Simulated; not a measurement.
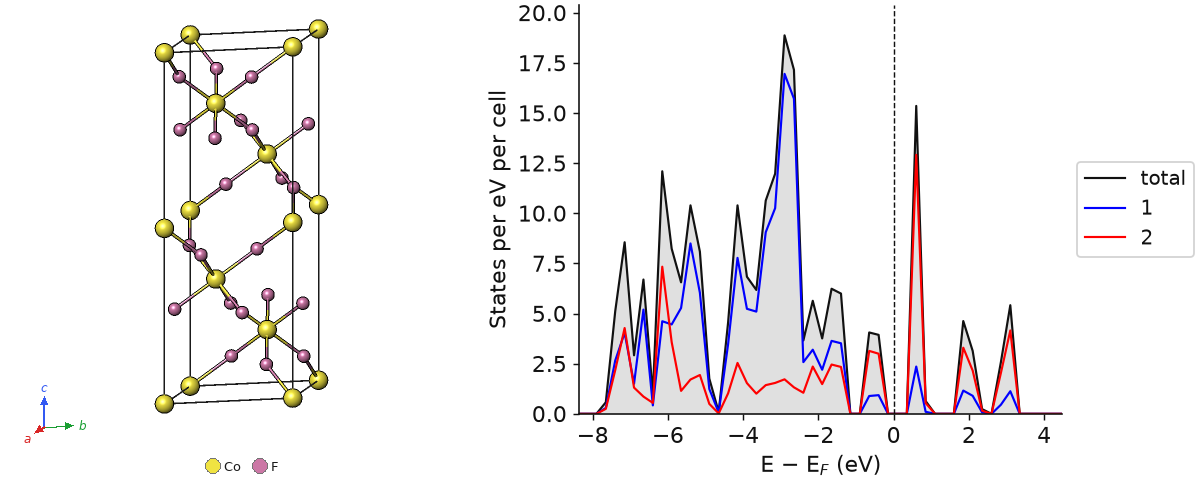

Density of states, beside the structure. Energies are counted from the Fermi level. The partial curves are projected on Löwdin-orthogonalised atomic shells.

System: CoF₃, space group R-3c (No. 167), 8 atoms in the cell, a structure borrowed from another compound.

Method: DFT with r2SCAN, PAW plane waves, spin-polarised, 5×5×5 k mesh, 500 eV cutoff.

### Assign each number in the legend. The candidates: Co 3d, F 2p.

1 is F 2p; 2 is Co 3d.

### Is there a gap at the Fermi level, and how wide?

There is a gap; over the k points computed it is 0.90 eV.

Gaps of Fe, Co and Ni magnets come out somewhat low on these PAW datasets. The run kept no symmetry, so the electronic state (orbital or magnetic order) can be less symmetric than the lattice. The structure was built from a prototype or by substitution, so it need not be a known phase.

Time and hardware: the run behind this (8 atoms in its input) took 5.1 min on one thread (processor not recorded). The program was a development build.
